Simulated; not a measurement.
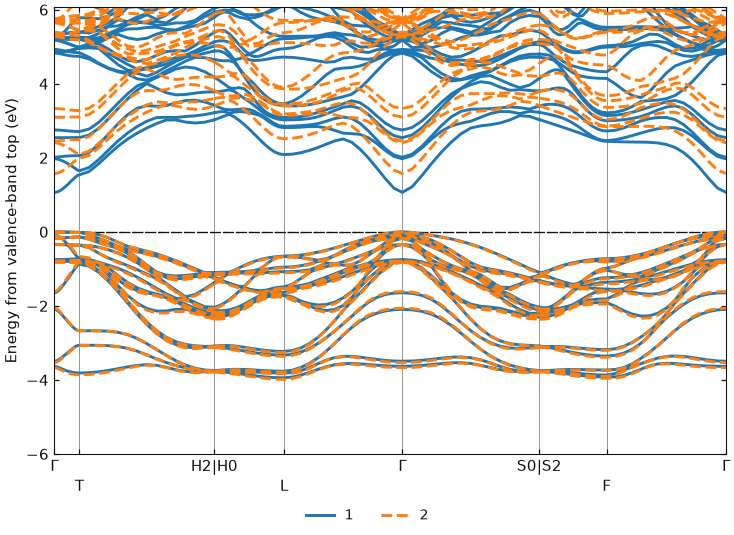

Band structures of Mg2Cd3Te5, space group R3m, 10 atoms in the cell, by two methods on the same cell. Each is counted from its own valence-band top.

Q: Which curve is which? The methods: r2SCAN, PBE.

A: 1 is PBE; 2 is r2SCAN. PBE gives a gap of 1.07 eV along the path and r2SCAN gives a gap of 1.58 eV along the path.

Settings. PBE: DFT PBE, scalar-relativistic, plane waves, PAW, no spin polarisation, 6×6×6 k mesh, 420 eV cutoff, Gaussian smearing of 0.02 eV. r2SCAN: DFT r2SCAN, scalar-relativistic, plane waves, PAW, no spin polarisation, 6×6×6 k mesh, 500 eV cutoff, Gaussian smearing of 0.02 eV.

The structure is an invented one, so it need not be a known or stable phase. Spin-orbit coupling is left out, which matters for Te.

Of two timed runs behind this (inputs of 10 atoms), the shorter took 3.4 min of wall time and the longer 6.2 min, on 4 threads of Intel Xeon Platinum 8259CL (Skylake/Cascade Lake). The hosts were shared with other jobs. The program was a development build.
